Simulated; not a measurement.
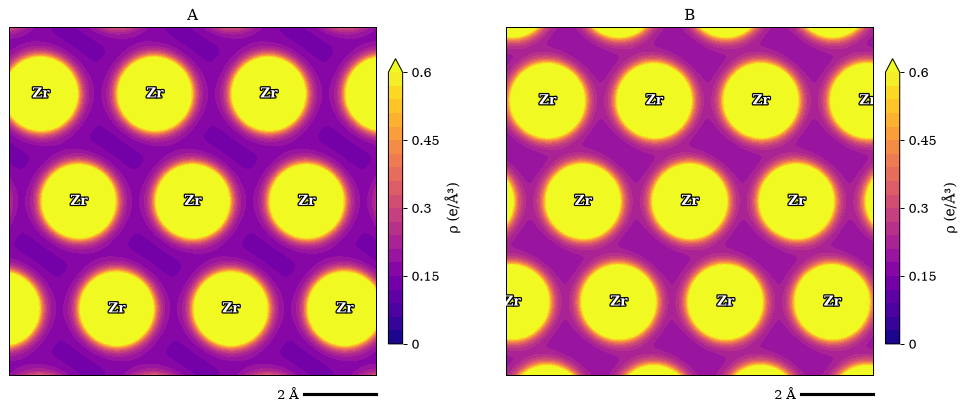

Zr. The valence electron density of two cells that differ in size, on the (100) plane of each (indices in the axes of the calculation cell), at one length scale and on one colour scale: A has 23.8 Å³ an atom and B 19.5.

Method: DFT, LDA (PW92), plane waves (420 eV) with PAW, scalar-relativistic.

The density is the valence pseudo-density of a PAW calculation; it isn't the true density close to the nuclei.

The larger cell:

```xyz
1
Lattice="-1.8109 1.8109 1.8109 1.8109 -1.8109 1.8109 1.8109 1.8109 -1.8109" Properties=species:S:1:pos:R:3 pbc="T T T"
Zr    0.0000    0.0000    0.0000
```

The smaller cell: a = 2.938 Å, b = 2.938 Å, c = 2.938 Å, α = 109.47°, β = 109.47°, γ = 109.47°.

Q: What changes from the larger cell to the smaller?

A: From the larger cell to the smaller, the shortest Zr–Zr contact goes from 3.14 to 2.94 Å, and the density at its midpoint from 0.17 to 0.23 e/Å³; the pressure goes from −9 to 9 GPa.

Of two timed runs behind this, the shorter took 3.3 s of wall time and the longer 3.5 s, on 2 threads (processor not recorded). The program was a development build.
